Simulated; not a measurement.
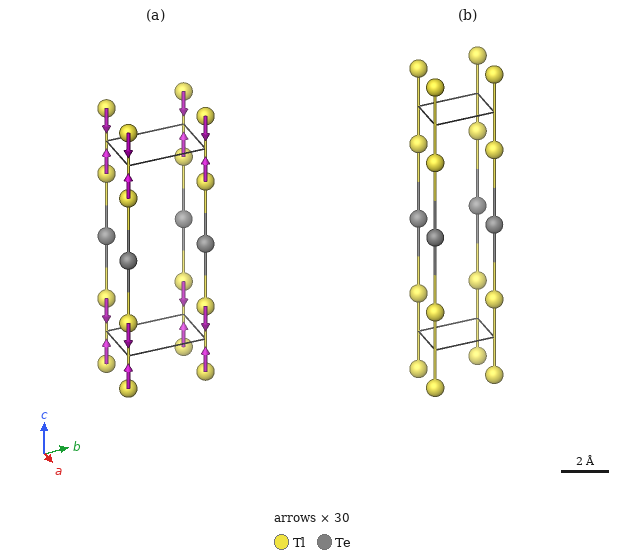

The structure of a crystal of Tl$_{2}$Te (a generated structure, set up in P6/mmm) before (left) and after (right) a relaxation, at one scale. The purple arrows give the displacements (the part carried along by the change of the cell is left out), 30 times their true length.

Style: ball-and-stick. Shown: the cell of the calculation, slightly off an axis.

Method: DFT PBE, scalar-relativistic, plane waves, PAW. Settings: plane-wave cutoff 420 eV; k-point mesh 12 × 12 × 6; occupations gaussian; smearing width 0.1 eV; no spin polarisation; cell and atoms relaxed; force threshold 0.01 eV/Å; at most 80 steps.

**Summarise the run.**

After 13 accepted moves (16 points after the start) the energy has fallen by 433 meV per atom. The largest force component goes from 0.21 to 0.00013 eV/Å. Pressure: 2.03 GPa at the start and 0.00 GPa at the end. The line search rejected the trial step at point 7 of the run, counted from 0. The SCF was repeated twice at an unchanged geometry on a basis and grid sized afresh for the cell, which shifted the energy by 1.6 meV per atom at most. The largest moves relative to the cell, 0.037 Å, are those of Tl atoms. Te stays in place. Cell: a = b 4.429 → 3.391 Å (−23.4 %), c 8.341 → 9.865 Å (+18.3 %). Volume −30.7 %. Among the contacts that change: Te–Te 4.429 → 3.391 Å, Te–Tl 2.740 → 3.277 Å, Tl–Tl 2.862 → 3.311 Å. The space group stays P6/mmm (No. 191).

Run time: the PBE cell relaxation behind this (3 atoms in its input) took 3.5 min of wall time on one thread of Intel Xeon Platinum 8488C (Sapphire Rapids), with a peak memory of 0.6 GiB. The command was `dft run input.yaml --threads 1 --pin off --max-ram 2048MiB --backend cpu --events-out ev --progress --plain --runs-dir out`. The host was shared, and the program was a development build.
